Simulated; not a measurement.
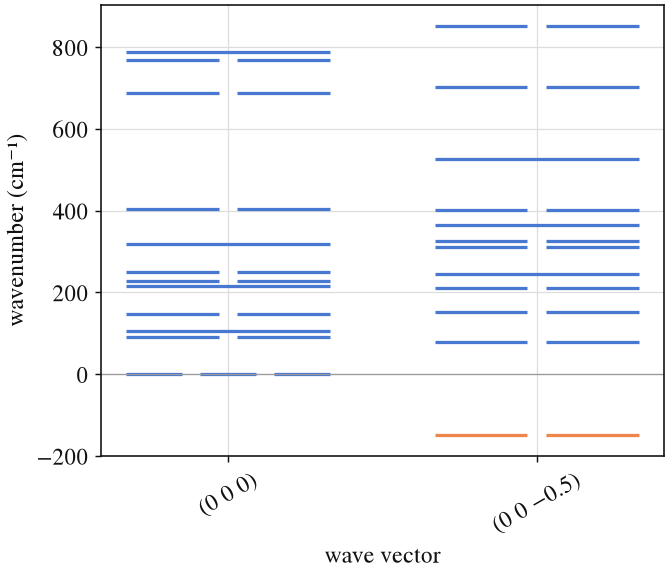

How it was computed, with an electronic-structure code: harmonic phonon frequencies at the irreducible points of a q mesh with atoms at rest in the given cell, q in fractions of the reciprocal cell vectors, no long-range term at q = 0, imaginary frequencies are negative, the first points where there are many; plane waves with PAW datasets. Level: PBE, no spin polarisation.

- wave cutoff: 420 eV
- k mesh: 6×6×10
- occupations: Gaussian
- smearing width: 0.01 eV
- pressure: 0 GPa
- phonon method: linear response
- q mesh: 1×1×2

Structure:
```
CELL_PARAMETERS angstrom
6.19028 0.00000 0.00000
-3.09514 5.36094 0.00000
0.00000 0.00000 3.86578
ATOMIC_POSITIONS crystal
Sb 0.33333 0.66667 0.50000
Sb 0.66667 0.33333 0.50000
O 0.33333 0.66667 0.00000
O 0.00000 0.37360 0.50000
O 0.62640 0.62640 0.50000
O 0.37360 0.00000 0.50000
O 0.66667 0.33333 0.00000
```

Caption: Phonon frequencies at several wave vectors (in fractions of the reciprocal vectors of the given cell) for Sb₂O₅, space group P-62m (No. 189) (cell built by us, not taken from a database). Imaginary frequencies are drawn as negative.

Two modes are imaginary at (0 0 −0.5), the softest at 150.0i cm⁻¹, so the structure is dynamically unstable. The highest mode among the wave vectors computed lies at 861.7 cm⁻¹, at (0 0 −0.5) (at the zone centre itself the field of polar modes is left out).

Keep in mind: a crossing between the sampled k points may be missed; vibrations at or below zero.

Time and hardware: the PBE phonon run behind this took 11 min on one thread of Arm Neoverse V1, with a peak memory of 1.6 GiB. Command: `dft run input.yaml --threads 1 --pin off --max-ram 2560MiB --backend cpu --events-out ev --progress --plain --runs-dir out`. The host was shared with other jobs. The program was a development build.
